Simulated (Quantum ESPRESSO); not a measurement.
**Run report: CoO, single-point calculation (part 1 of 2)**

- system: CoO (Pm-3m, 2 atoms in the cell)
- method: Kohn-Sham DFT of a periodic cell, PBE, DFT+U, SPMS 1.0 PBE, spin-polarised (Quantum ESPRESSO 7.5)

The structure was built on a prototype by a generator; it need not be a known phase.

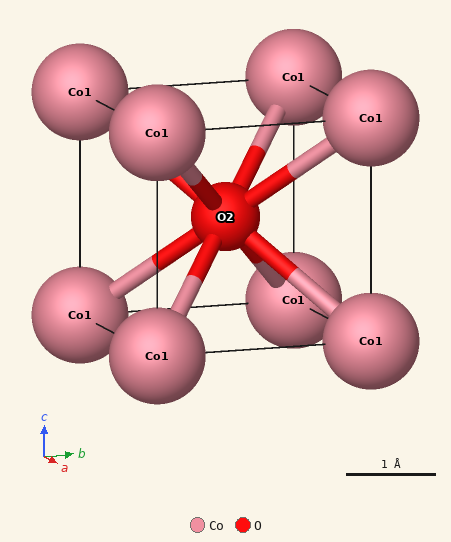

**Figure 1.** The input geometry (ball-and-stick view of the cell of the calculation, seen slightly off an axis; atoms are numbered from 1 in the order of the input). An atom can appear more than once, as a periodic image.

## Results in brief

- outcome: converged
- space group (tolerance 0.01 Å): Pm-3m (221)
- electrons treated: 23
- free energy: −4301.6445 eV
- Fermi energy: 17.202 eV
- gap on the k-point mesh: 0.99 eV
- net moment of the cell: 3.00 μB
- integrated absolute moment: 3.02 μB
- pressure: 20.03 GPa
- largest force (length of the vector): under 0.001 eV/Å
- hardware: 2 threads of Arm Neoverse V2, 24 GiB of memory available, shared host
- wall time: 13 s (CPU time 26 s)
- peak memory: 0.18 GiB

The cell is under a pressure of 20 GPa at this level, so it is not at its equilibrium volume.

## Input
```
&CONTROL
  calculation = 'scf'
  prefix = 'pwscf'
  outdir = './tmp'
  pseudo_dir = './pseudo'
  tprnfor = .true.
  tstress = .true.
  disk_io = 'nowf'
/
&SYSTEM
  ibrav = 0
  nat = 2
  ntyp = 2
  ecutwfc = 88
  nbnd = 21
  occupations = 'smearing'
  smearing = 'gaussian'
  degauss = 0.00367493
  nspin = 2
  starting_magnetization(1) = 0.1765
  starting_magnetization(2) = 0
/
&ELECTRONS
  conv_thr = 8d-08
  electron_maxstep = 100
  mixing_beta = 0.7
  mixing_ndim = 20
/
ATOMIC_SPECIES
Co    58.9332 27_Co_17_1.6_2.2_pbe_n_v1.0.upf
O     15.9990 08_O_6_1.2_1.4_pbe_n_v1.0.upf
CELL_PARAMETERS angstrom
   2.5705263100    0.0000000000    0.0000000000
   0.0000000000    2.5705263100    0.0000000000
   0.0000000000    0.0000000000    2.5705263100
ATOMIC_POSITIONS crystal
Co     0.0000000000    0.0000000000    0.0000000000
O      0.5000000000    0.5000000000    0.5000000000
K_POINTS automatic
7 7 7 0 0 0
HUBBARD {atomic}
U Co-3d 2.0
```

Launch command:
```bash
OMP_NUM_THREADS=1 mpirun -n 2 pw.x -nk 2 -in pw.in > pw.out
```

## Log
```
This program is part of the open-source Quantum ESPRESSO suite
     for quantum simulation of materials; please cite
         "P. Giannozzi et al., J. Phys.:Condens. Matter 21 395502 (2009);
         "P. Giannozzi et al., J. Phys.:Condens. Matter 29 465901 (2017);
         "P. Giannozzi et al., J. Chem. Phys. 152 154105 (2020);
          URL
     in publications or presentations arising from this work. More details at

     Message from routine setup:
     using ibrav=0 with symmetry is DISCOURAGED, use correct ibrav instead

     K-points division:     npool     =       2
     Subspace diagonalization in iterative solution of the eigenvalue problem:
     a serial algorithm will be used

     G-vector sticks info
     --------------------
     sticks:   dense  smooth     PW     G-vecs:    dense   smooth      PW
     Sum         665     665    193                12893    12893    2103

     Using Slab Decomposition

     bravais-lattice index     =            0
     lattice parameter (alat)  =       4.8576  a.u.
     unit-cell volume          =     114.6206 (a.u.)^3
     number of atoms/cell      =            2
     number of atomic types    =            2
     number of electrons       =        23.00
     number of Kohn-Sham states=           21
     kinetic-energy cutoff     =      88.0000  Ry
     charge density cutoff     =     352.0000  Ry
     scf convergence threshold =      8.0E-08
     mixing beta               =       0.7000
     number of iterations used =           20  plain     mixing
     Exchange-correlation= PBE
                           (   1   4   3   4   0   0   0)
     Hubbard projectors: atomic
     Hubbard parameters of DFT+U (Dudarev formulation) in eV:
     U(Co-3d) =  2.0000

     Internal variables: lda_plus_u =T, lda_plus_u_kind = 0

     Internal variables: orbital_resolved =F, hub_pot_fix =F, apply_U = F

     celldm(1)=   4.857591  celldm(2)=   0.000000  celldm(3)=   0.000000
     celldm(4)=   0.000000  celldm(5)=   0.000000  celldm(6)=   0.000000

     crystal axes: (cart. coord. in units of alat)
               a(1) = (   1.000000   0.000000   0.000000 )
               a(2) = (   0.000000   1.000000   0.000000 )
               a(3) = (   0.000000   0.000000   1.000000 )

     reciprocal axes: (cart. coord. in units 2 pi/alat)
               b(1) = (  1.000000  0.000000  0.000000 )
               b(2) = (  0.000000  1.000000  0.000000 )
               b(3) = (  0.000000  0.000000  1.000000 )

     PseudoPot. # 1 for Co read from file:
     27_Co_17_1.6_2.2_pbe_n_v1.0.upf
     Pseudo is Norm-conserving + core correction, Zval = 17.0
     Generated using ONCVPSP code by D. R. Hamann
     Using radial grid of 1394 points,  6 beta functions with:
                l(1) =   0
                l(2) =   0
                l(3) =   1
                l(4) =   1
                l(5) =   2
                l(6) =   2

     PseudoPot. # 2 for O  read from file:
     08_O_6_1.2_1.4_pbe_n_v1.0.upf
     Pseudo is Norm-conserving + core correction, Zval =  6.0
     Generated using ONCVPSP code by D. R. Hamann
     Using radial grid of  934 points,  5 beta functions with:
                l(1) =   0
                l(2) =   0
                l(3) =   1
                l(4) =   1
                l(5) =   2

     atomic species   valence    mass     pseudopotential
     Co               17.00    58.93320     Co( 1.00)
     O                 6.00    15.99900     O ( 1.00)

     Starting magnetic structure
     atomic species   magnetization
     Co              0.176
     O               0.000

     48 Sym. Ops., with inversion, found

   Cartesian axes

     site n.     atom                  positions (alat units)
         1        Co     tau(   1) = (   0.0000000   0.0000000   0.0000000  )
         2        O      tau(   2) = (   0.5000000   0.5000000   0.5000000  )

     number of k points=    20  Gaussian smearing, width (Ry)=  0.0037
                       cart. coord. in units 2pi/alat
        k(    1) = (   0.0000000   0.0000000   0.0000000), wk =   0.0029155
        k(    2) = (   0.0000000   0.0000000   0.1428571), wk =   0.0174927
        k(    3) = (   0.0000000   0.0000000   0.2857143), wk =   0.0174927
        k(    4) = (   0.0000000   0.0000000   0.4285714), wk =   0.0174927
        k(    5) = (   0.0000000   0.1428571   0.1428571), wk =   0.0349854
        k(    6) = (   0.0000000   0.1428571   0.2857143), wk =   0.0699708
        k(    7) = (   0.0000000   0.1428571   0.4285714), wk =   0.0699708
        k(    8) = (   0.0000000   0.2857143   0.2857143), wk =   0.0349854
        k(    9) = (   0.0000000   0.2857143   0.4285714), wk =   0.0699708
        k(   10) = (   0.0000000   0.4285714   0.4285714), wk =   0.0349854
        k(   11) = (   0.1428571   0.1428571   0.1428571), wk =   0.0233236
        k(   12) = (   0.1428571   0.1428571   0.2857143), wk =   0.0699708
        k(   13) = (   0.1428571   0.1428571   0.4285714), wk =   0.0699708
        k(   14) = (   0.1428571   0.2857143   0.2857143), wk =   0.0699708
        k(   15) = (   0.1428571   0.2857143   0.4285714), wk =   0.1399417
        k(   16) = (   0.1428571   0.4285714   0.4285714), wk =   0.0699708
        k(   17) = (   0.2857143   0.2857143   0.2857143), wk =   0.0233236
        k(   18) = (   0.2857143   0.2857143   0.4285714), wk =   0.0699708
        k(   19) = (   0.2857143   0.4285714   0.4285714), wk =   0.0699708
        k(   20) = (   0.4285714   0.4285714   0.4285714), wk =   0.0233236

     Dense  grid:    12893 G-vectors     FFT dimensions: (  30,  30,  30)

     Generating pointlists ...
     new r_m :   0.3572 (alat units)  1.7353 (a.u.) for type    1
     new r_m :   0.3572 (alat units)  1.7353 (a.u.) for type    2

     Initial potential from superposition of free atoms

     starting charge      22.9997, renormalised to      23.0000

     STARTING HUBBARD OCCUPATIONS:

     =================== HUBBARD OCCUPATIONS ===================
     ------------------------ ATOM    1 ------------------------
     Tr[ns(  1)] (up, down, total) =   5.00000  2.00000  7.00000
     Atomic magnetic moment for atom   1 =   3.00000
     SPIN  1
     eigenvalues:
       1.000  1.000  1.000  1.000  1.000
     eigenvectors (columns):
       1.000  0.000  0.000  0.000  0.000
       0.000  1.000  0.000  0.000  0.000
       0.000  0.000  1.000  0.000  0.000
       0.000  0.000  0.000  1.000  0.000
       0.000  0.000  0.000  0.000  1.000
     occupation matrix ns (before diag.):
       1.000  0.000  0.000  0.000  0.000
       0.000  1.000  0.000  0.000  0.000
       0.000  0.000  1.000  0.000  0.000
       0.000  0.000  0.000  1.000  0.000
       0.000  0.000  0.000  0.000  1.000
     SPIN  2
     eigenvalues:
       0.400  0.400  0.400  0.400  0.400
     eigenvectors (columns):
       1.000  0.000  0.000  0.000  0.000
       0.000  1.000  0.000  0.000  0.000
       0.000  0.000  1.000  0.000  0.000
       0.000  0.000  0.000  1.000  0.000
       0.000  0.000  0.000  0.000  1.000
     occupation matrix ns (before diag.):
       0.400  0.000  0.000  0.000  0.000
       0.000  0.400  0.000  0.000  0.000
       0.000  0.000  0.400  0.000  0.000
       0.000  0.000  0.000  0.400  0.000
       0.000  0.000  0.000  0.000  0.400

     Number of occupied Hubbard levels =    7.0000

     Atomic wfc used for Hubbard projectors are NOT orthogonalized

     Starting wfcs are   14 randomized atomic wfcs +    7 random wfcs

     Self-consistent Calculation

     iteration #  1     ecut=    88.00 Ry     beta= 0.70
     Davidson diagonalization with overlap
     ethr =  1.00E-02,  avg # of iterations =  5.3

     =================== HUBBARD OCCUPATIONS ===================
     ------------------------ ATOM    1 ------------------------
     Tr[ns(  1)] (up, down, total) =   4.98462  2.47949  7.46412
     Atomic magnetic moment for atom   1 =   2.50513
     SPIN  1
     eigenvalues:
       0.995  0.995  0.998  0.998  0.998
     eigenvectors (columns):
       0.124 -0.992 -0.000  0.000  0.000
       0.000 -0.000  0.233  0.717 -0.657
       0.000 -0.000  0.628  0.405  0.665
      -0.992 -0.124  0.000 -0.000 -0.000
      -0.000  0.000 -0.743  0.567  0.356
     occupation matrix ns (before diag.):
       0.995 -0.000 -0.000  0.000  0.000
      -0.000  0.998 -0.000  0.000  0.000
      -0.000 -0.000  0.998  0.000  0.000
       0.000  0.000  0.000  0.995 -0.000
       0.000  0.000  0.000 -0.000  0.998
     SPIN  2
     eigenvalues:
       0.377  0.377  0.377  0.674  0.674
     eigenvectors (columns):
      -0.000 -0.000 -0.000 -0.061 -0.998
      -0.245 -0.945 -0.216 -0.000  0.000
      -0.621 -0.018  0.783 -0.000  0.000
       0.000  0.000  0.000 -0.998  0.061
       0.744 -0.326  0.583  0.000 -0.000
     occupation matrix ns (before diag.):
       0.674 -0.000 -0.000 -0.000  0.000
      -0.000  0.377 -0.000  0.000  0.000
      -0.000 -0.000  0.377  0.000  0.000
      -0.000  0.000  0.000  0.674 -0.000
       0.000  0.000  0.000 -0.000  0.377

     Number of occupied Hubbard levels =    7.4641

     total energy              =    -316.00908274 Ry
     estimated scf accuracy    <       0.24624239 Ry

     total magnetization       =     3.00 Bohr mag/cell
     absolute magnetization    =     3.00 Bohr mag/cell

     iteration #  2     ecut=    88.00 Ry     beta= 0.70
     Davidson diagonalization with overlap
     ethr =  1.07E-03,  avg # of iterations =  2.1

     total energy              =    -315.72651014 Ry
     estimated scf accuracy    <       3.47005028 Ry

     total magnetization       =     0.79 Bohr mag/cell
     absolute magnetization    =     0.84 Bohr mag/cell

     iteration #  3     ecut=    88.00 Ry     beta= 0.70
     Davidson diagonalization with overlap
     ethr =  1.07E-03,  avg # of iterations =  2.1

     total energy              =    -316.13857704 Ry
     estimated scf accuracy    <       0.05976139 Ry

     total magnetization       =     3.00 Bohr mag/cell
     absolute magnetization    =     3.01 Bohr mag/cell

     iteration #  4     ecut=    88.00 Ry     beta= 0.70
     Davidson diagonalization with overlap
     ethr =  2.60E-04,  avg # of iterations =  1.3

     total energy              =    -316.14784087 Ry
     estimated scf accuracy    <       0.02840595 Ry

     total magnetization       =     3.00 Bohr mag/cell
     absolute magnetization    =     3.01 Bohr mag/cell

     iteration #  5     ecut=    88.00 Ry     beta= 0.70
     Davidson diagonalization with overlap
     ethr =  1.24E-04,  avg # of iterations =  1.1

     total energy              =    -316.09026530 Ry
     estimated scf accuracy    <       0.02306995 Ry

     total magnetization       =     3.00 Bohr mag/cell
     absolute magnetization    =     3.01 Bohr mag/cell

     iteration #  6     ecut=    88.00 Ry     beta= 0.70
     Davidson diagonalization with overlap
     ethr =  1.00E-04,  avg # of iterations =  1.1

     total energy              =    -316.02664867 Ry
     estimated scf accuracy    <       0.01501929 Ry

     total magnetization       =     3.00 Bohr mag/cell
     absolute magnetization    =     3.02 Bohr mag/cell

     iteration #  7     ecut=    88.00 Ry     beta= 0.70
     Davidson diagonalization with overlap
     ethr =  6.53E-05,  avg # of iterations =  2.0

     total energy              =    -316.12243607 Ry
     estimated scf accuracy    <       0.02243448 Ry

     total magnetization       =     3.00 Bohr mag/cell
     absolute magnetization    =     3.01 Bohr mag/cell

     iteration #  8     ecut=    88.00 Ry     beta= 0.70
     Davidson diagonalization with overlap
     ethr =  6.53E-05,  avg # of iterations =  1.0

     total energy              =    -316.15408139 Ry
     estimated scf accuracy    <       0.05912454 Ry

     total magnetization       =     3.00 Bohr mag/cell
     absolute magnetization    =     3.01 Bohr mag/cell

     iteration #  9     ecut=    88.00 Ry     beta= 0.70
     Davidson diagonalization with overlap
     ethr =  6.53E-05,  avg # of iterations =  2.0

     total energy              =    -316.16361156 Ry
     estimated scf accuracy    <       0.00254423 Ry

     total magnetization       =     3.00 Bohr mag/cell
     absolute magnetization    =     3.02 Bohr mag/cell

     iteration # 10     ecut=    88.00 Ry     beta= 0.70
     Davidson diagonalization with overlap
     ethr =  1.11E-05,  avg # of iterations =  1.4

     total energy              =    -316.16472534 Ry
     estimated scf accuracy    <       0.00176527 Ry

     total magnetization       =     3.00 Bohr mag/cell
     absolute magnetization    =     3.02 Bohr mag/cell

     iteration # 11     ecut=    88.00 Ry     beta= 0.70
     Davidson diagonalization with overlap
     ethr =  7.68E-06,  avg # of iterations =  1.0

     total energy              =    -316.16498649 Ry
     estimated scf accuracy    <       0.00004620 Ry

     total magnetization       =     3.00 Bohr mag/cell
     absolute magnetization    =     3.02 Bohr mag/cell

     iteration # 12     ecut=    88.00 Ry     beta= 0.70
     Davidson diagonalization with overlap
     ethr =  2.01E-07,  avg # of iterations =  2.0

     total energy              =    -316.16503027 Ry
     estimated scf accuracy    <       0.00003962 Ry

     total magnetization       =     3.00 Bohr mag/cell
     absolute magnetization    =     3.02 Bohr mag/cell

     iteration # 13     ecut=    88.00 Ry     beta= 0.70
     Davidson diagonalization with overlap
     ethr =  1.72E-07,  avg # of iterations =  1.0

     total energy              =    -316.16503972 Ry
     estimated scf accuracy    <       0.00001236 Ry

     total magnetization       =     3.00 Bohr mag/cell
     absolute magnetization    =     3.02 Bohr mag/cell

     iteration # 14     ecut=    88.00 Ry     beta= 0.70
     Davidson diagonalization with overlap
     ethr =  5.37E-08,  avg # of iterations =  1.0

     total energy              =    -316.16504138 Ry
     estimated scf accuracy    <       0.00000121 Ry

     total magnetization       =     3.00 Bohr mag/cell
     absolute magnetization    =     3.02 Bohr mag/cell

     iteration # 15     ecut=    88.00 Ry     beta= 0.70
     Davidson diagonalization with overlap
     ethr =  5.25E-09,  avg # of iterations =  1.0
```
